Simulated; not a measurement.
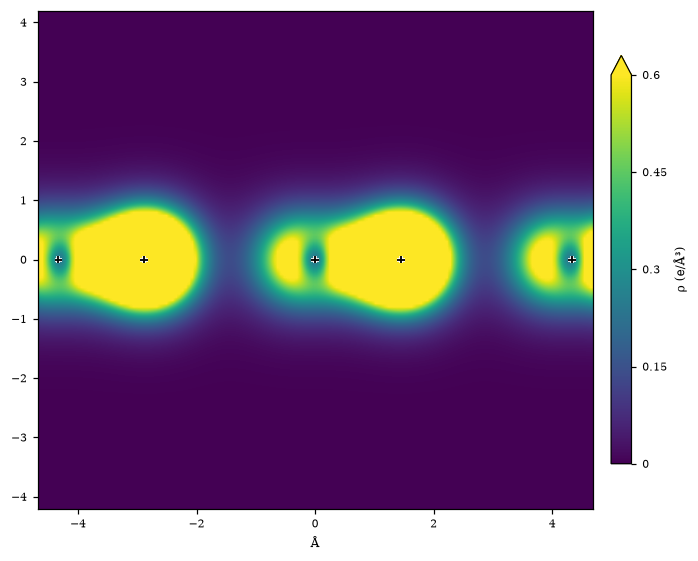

The valence charge density (pseudo) on a plane through atoms (crosses mark nuclei in the plane).

Method: DFT, PBE, plane waves, PAW.

Candidates:
A. GeH (slab), a = 4.07 Å, b = 4.07 Å, c = 31.37 Å, α = 90.00°, β = 90.00°, γ = 120.00°. Started from the chair-type functionalised monolayer prototype, which need not be the ambient phase.
B. BN (slab), a = 2.50 Å, b = 2.50 Å, c = 24.60 Å, α = 90.00°, β = 90.00°, γ = 120.00°. Started from the honeycomb monolayer prototype, which need not be the ambient phase.

**Which system is this?**

Candidate B: BN on the (110) plane of the calculation cell, a cut from vacuum to vacuum, which holds B and N. B–N (1.44 Å): ρ at the midpoint is about 1.8 e/Å³.

Of two timed runs behind this, the shorter took 2.6 s of wall time and the longer 43 s, on 2 threads of AMD EPYC 7R13 (Zen 3), plus one NVIDIA H100 GPU for one of the runs. Shared hosts; development build.
